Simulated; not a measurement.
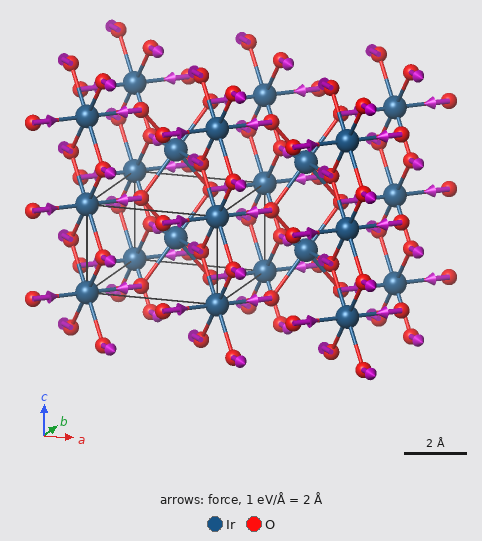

Starting geometry of crystalline IrO2 (a generated structure, set up in P4_2/mnm) with the computed forces as purple arrows. Style: ball-and-stick. Shown: the cell of the calculation, repeated 2 × 1 × 2 with one cell outlined, slightly off an axis.

Theory: DFT, PAW plane waves, r2SCAN. Settings: plane-wave cutoff 500 eV; k-point mesh 4 × 4 × 6; occupations gaussian; smearing width 0.0779 eV; collinear spin; cell and atoms relaxed; at most 40 steps.

Q: What follows when this structure is relaxed?

A: It isn't relaxed: the largest force vector, on O atoms, is 0.46 eV/Å. Measured relative to the changing cell, the final displacements run against the starting forces (cosine between the two patterns −1.00). The largest moves relative to the cell, 0.030 Å, are those of O atoms. Ir stays in place. The drawn cell changes as follows: a = b 4.507 → 4.486 Å (−0.5 %), c 2.963 → 3.163 Å (+6.8 %); the volume changes by +5.8 %. Some distances before and after: Ir–O 1.938 → 1.993 Å, Ir–O 1.938 → 1.959 Å. Bond angles that change, for instance: O–Ir–O 99.7° → 105.0°, O–Ir–O 80.3° → 75.0°, Ir–O–Ir 99.7° → 105.0°. The space group stays P4_2/mnm (No. 136). After 4 accepted moves (5 points after the start) the energy has fallen by 0.525 eV per cell of the calculation. The largest force component goes from 0.33 to 0.00055 eV/Å. The pressure goes from 24.68 to 0.00 GPa. The SCF was repeated once at an unchanged geometry on a basis and grid sized afresh for the cell, which shifted the energy by 3.4 meV per cell of the calculation at most.

Cost: the run behind this (6 atoms in its input) took 45 s (wall time) on one thread (processor not recorded). Launch command: `dft run input.yaml --threads 1 --pin off --max-ram 2560MiB --backend cpu --events-out ev --progress --plain --runs-dir out`. The program was a development build.
